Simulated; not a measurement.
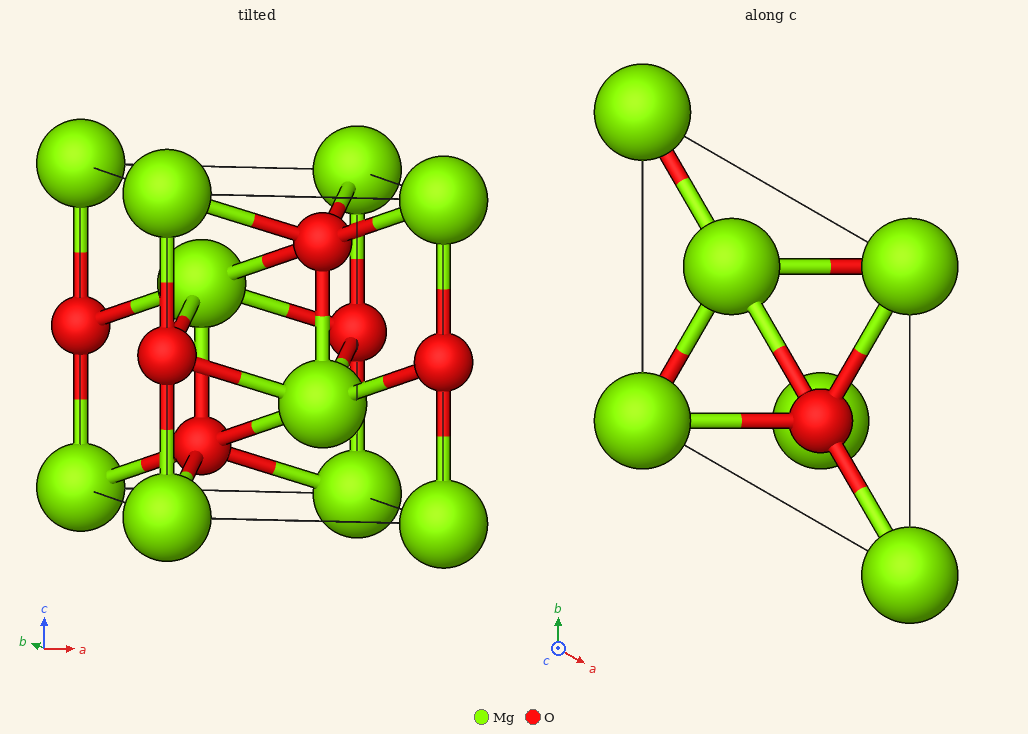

Ball-and-stick model, viewed slightly off an axis and along the c axis. The edges of the conventional unit cell are marked.

MgO, space group R-3m (No. 166), a = 3.710 Å, b = 3.710 Å, c = 4.274 Å, α = 90.00°, β = 90.00°, γ = 120.00°. The model was built from a structure type filled with these elements by a generator (whether the compound takes this form wasn't checked). The cell was then strained or its atoms displaced on purpose. A calculation with the program used it as input.

This one geometry was computed with an electronic-structure code (DFT, plane waves, PAW) at three levels of theory: HSE06, r2SCAN and PBE. It was relaxed with r2SCAN and then strained.

### Which level gives the highest pressure at this volume, and what does that say about its equilibrium volume?

Highest: PBE (18.0 GPa), which points to the largest equilibrium volume. Lowest, with the smallest volume: HSE06 (10.6 GPa). Levels within 0.5 GPa of each other can't be told apart.

### How does the band gap change with the level of theory?

PBE: a gap of 3.26 eV, indirect; r2SCAN: a gap of 4.14 eV, indirect; HSE06: a gap of 4.89 eV, indirect.

### Collect the results in a table.

| level | cutoff (eV) | k-mesh of the run's cell | gap (eV) | pressure (GPa) |
| --- | --- | --- | --- | --- |
| HSE06 | 420 | 6×6×6 | 4.89 | 10.6 |
| r2SCAN | 500 | 10×10×10 | 4.14 | 11.5 |
| PBE | 420 | 10×10×10 | 3.26 | 18.0 |

Gaps are taken on the k-mesh, the band path or extra points of each run.

Wall times with 2 atoms in the input: PBE single point, 1.4 s; r2SCAN single point, 2.8 s; HSE06 single point, 18 s. They ran on 4 threads (processor not recorded). Launch command: `dft run input.yaml --threads 4 --pin off --max-ram 3686MiB --backend cpu --events-out ev --progress --plain --runs-dir out`. The times give a sense of scale, and aren't a controlled comparison. The program was a development build.
